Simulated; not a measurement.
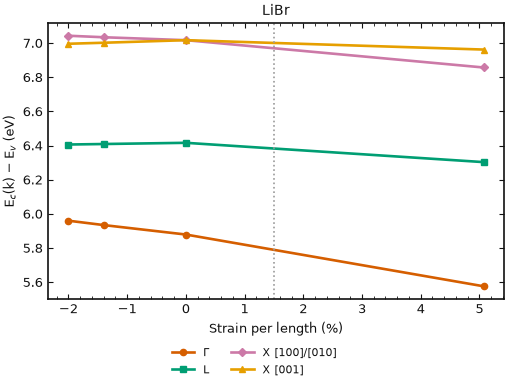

Lowest conduction level at each named k point, counted from the valence-band top at Γ. One run is left out (dotted line).

System: rocksalt LiBr, space group Fm-3m (No. 225), 2 atoms in the primitive cell, relaxed with r2SCAN; unstrained, cubic a = 5.479 Å. The cell is strained along z with the other two lengths held; symmetry fixes the atoms. Points keep the names of the unstrained cell; those that the strain makes unlike carry their directions on the cubic axes x, y, z. Method: r2SCAN, built-in PAW set, no spin polarisation, no spin-orbit coupling, 8×8×8 k mesh, 500 eV cutoff.

| strain | Γ (eV) | L (eV) | X [100]/[010] (eV) | X [001] (eV) |
| --- | --- | --- | --- | --- |
| −2 % | 5.96 | 6.41 | 7.04 | 7.00 |
| −1.39 % | 5.93 | 6.41 | 7.03 | 7.00 |
| 0 % | 5.88 | 6.42 | 7.02 | 7.02 |
| +5.07 % | 5.58 | 6.30 | 6.86 | 6.96 |

Question: Estimate the values at +1.5 %.

Answer: Fits through the other points give 5.80 eV at Γ, 6.40 eV at L, 6.98 eV at X [100]/[010] and 7.02 eV at X [001] (parabolas). The run itself gives 5.78, 6.38, 6.96 and 6.99 eV, within 0.03 eV of the estimates.

Question: How does the strain split the X points of the conduction band?

Answer: Unstrained, the X points are equivalent. At +5.07 % the lowest conduction level is 6.86 eV at X [100]/[010] and 6.96 eV at X [001] above the valence top, a splitting of 0.11 eV, or 21 meV for each 1 % of strain on average.

The strain splits the threefold valence top at Γ, and levels count from its highest part. Spin-orbit coupling is left out, which matters for Br. The PAW data sets were made with another functional. LDA, GGA and most meta-GGA functionals understate gaps.

Cost: 5 timed runs behind this (r2SCAN single point; inputs of 2 atoms) took 1.6 to 7.7 s of wall time each (median 1.9 s), on 2 to 4 threads of Intel Xeon Platinum 8259CL (Skylake/Cascade Lake), where recorded. Some hosts were shared with other jobs. The program was a development build.
